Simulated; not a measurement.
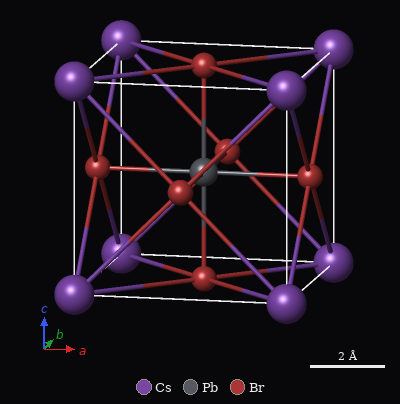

The image is a ball-and-stick drawing of a crystal, viewed slightly off an axis. The wireframe shows the conventional unit cell.

CsPbBr3, cubic perovskite, space group Pm-3m (No. 221), a = 5.943 Å, b = 5.943 Å, c = 5.943 Å, α = 90.00°, β = 90.00°, γ = 90.00°. It goes back to a structure type filled with these elements by a generator (whether the compound takes this form wasn't checked). Earlier steps of the study may have refined or changed the cell and positions. It was run through an electronic-structure code as a DFT input.

This one geometry was computed with an electronic-structure code (DFT, plane waves, PAW) at six levels of theory: dielectric-dependent PBE0 (fraction 1/eps_inf of PBE), PBE, PBE with spin-orbit coupling, LDA, HSE06 and r2SCAN. It was relaxed beforehand with r2SCAN.

Which level gives the highest pressure at this volume, and what does that say about its equilibrium volume?

Highest: dielectric-dependent PBE0 (fraction 1/eps_inf of PBE) (0.3 GPa), PBE (0.7 GPa), PBE with spin-orbit coupling (0.6 GPa) and HSE06 (0.3 GPa), which points to the largest equilibrium volume. Lowest, with the smallest volume: LDA (-1.7 GPa). Levels within 0.5 GPa of each other can't be told apart.

How does the band gap change with the level of theory?

PBE with spin-orbit coupling: a gap of 0.44 eV, direct; LDA: a gap of 1.52 eV, direct; PBE: a gap of 1.67 eV, direct; r2SCAN: a gap of 2.04 eV, direct; HSE06: a gap of 2.28 eV, direct; dielectric-dependent PBE0 (fraction 1/eps_inf of PBE): a gap of 2.74 eV, direct.

Collect the results in a table.

| level | cutoff (eV) | k-mesh of the run's cell | gap (eV) | pressure (GPa) |
| --- | --- | --- | --- | --- |
| dielectric-dependent PBE0 (fraction 1/eps_inf of PBE) | 420 | 4×4×4 | 2.74 | 0.3 |
| PBE | 420 | 4×4×4 | 1.67 | 0.7 |
| PBE with spin-orbit coupling | 420 | 4×4×4 | 0.44 | 0.6 |
| LDA | 420 | 4×4×4 | 1.52 | -1.7 |
| HSE06 | 420 | 4×4×4 | 2.28 | 0.3 |
| r2SCAN | 500 | 4×4×4 | 2.04 | 0.0 |

Gaps are taken on the k-mesh, the band path or extra points of each run.

Run times: 6 timed runs behind this (inputs of 5 atoms) took 1.7 s to 8.7 min of wall time each (median 7.1 s), on 4 threads of Arm Neoverse V2. Of these: LDA single point, 1.7 s; PBE band structure, 3 s; r2SCAN single point, 3.1 s; HSE06 single point, 77 s. Launch command: `dft run input.yaml --threads 4 --pin off --max-ram 7372MiB --backend cpu --events-out ev --progress --plain --runs-dir out`. Each time covers all that its run computed. The hosts were shared, so the times are rough. The program was a development build.
